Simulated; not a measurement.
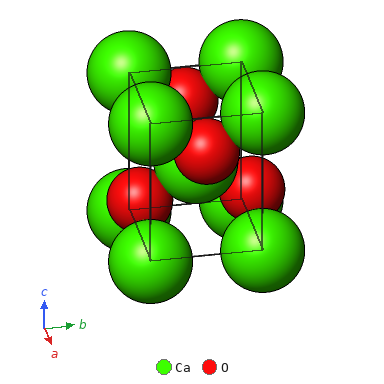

Structure drawing (space-filling), viewed from a general direction. The lines enclose the conventional unit cell; boundary atoms appear with their images.

CaO, space group Imm2 (No. 44), a = 3.58 Å, b = 3.79 Å, c = 5.21 Å, α = 90.00°, β = 90.00°, γ = 90.00°.

Level of theory and settings: DFT, r2SCAN, plane waves, PAW, a kinetic-energy cutoff of 500 eV, k-points about 0.27 Å⁻¹ apart, no spin polarisation.

How large a gap does the method give, if there is one?

Answer. An insulator at this level, with a gap of 3.69 eV, indirect; the smallest direct gap is 4.26 eV.

What is the computed pressure?

Answer. The computed pressure is -0.1 GPa, close to zero. The stress isn't hydrostatic: its largest component is 2.2 GPa in size.

Its origin is a structure type filled with these elements by a generator (whether the compound takes this form wasn't checked). The cell was then strained or its atoms displaced on purpose. A calculation with the program used it as input.

Timing: the r2SCAN single point behind this (2 atoms in its input) needed 2.9 s of wall time on 4 threads (processor not recorded). Command: `dft run input.yaml --threads 4 --pin off --max-ram 3686MiB --backend cpu --events-out ev --progress --plain --runs-dir out`. The program was a development build.
